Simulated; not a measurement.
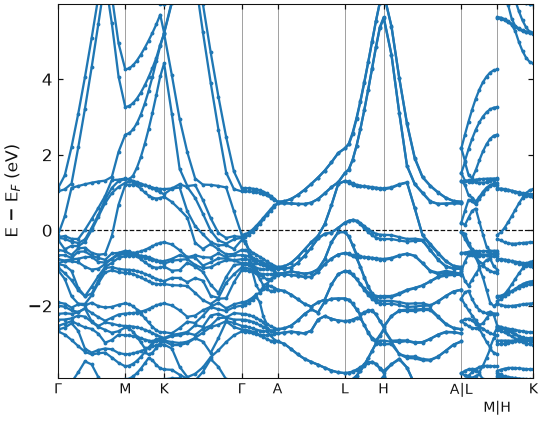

Band structure. Energies are counted from the Fermi level.

Which of these calculations gave it?
A. Mo, space group Fm-3m, 1 atom in the cell, fcc type; HSE06
B. Ni, space group Im-3m, 1 atom in the cell, bcc type; PBE
C. Co, space group P6_3/mmc (No. 194), 2 atoms in the cell, hcp type; PBE+SOC

Answer. C. A metal: 6 spinor bands cross the Fermi level along this path. Bands cross the Fermi level on Γ–M, K–Γ, Γ–A, A–L, L–H, H–A, L–M and H–K, and not on M–K. At M the nearest levels lie 0.54 eV below and 1.20 eV above the Fermi level. A hexagonal (primitive) lattice: the path Γ–M–K–Γ–A–L–H–A|L–M|H–K runs through the special points of its Brillouin zone.

Method: DFT PBE, spin-orbit coupling, plane waves, PAW, 20×20×10 k mesh, 600 eV cutoff.

The run is magnetic, with a net spin moment of 3.2 μB a cell, so time reversal doesn't pair the spinor levels.

Time and hardware: 3 timed runs behind this took 15 s to 2.9 min of wall time each, on 2 to 4 threads (processor not recorded). Of these: PBE single point, 15 s on 2 threads; HSE06 single point, 2.7 min on 4 threads. This isn't a like-for-like benchmark. The program was a development build.
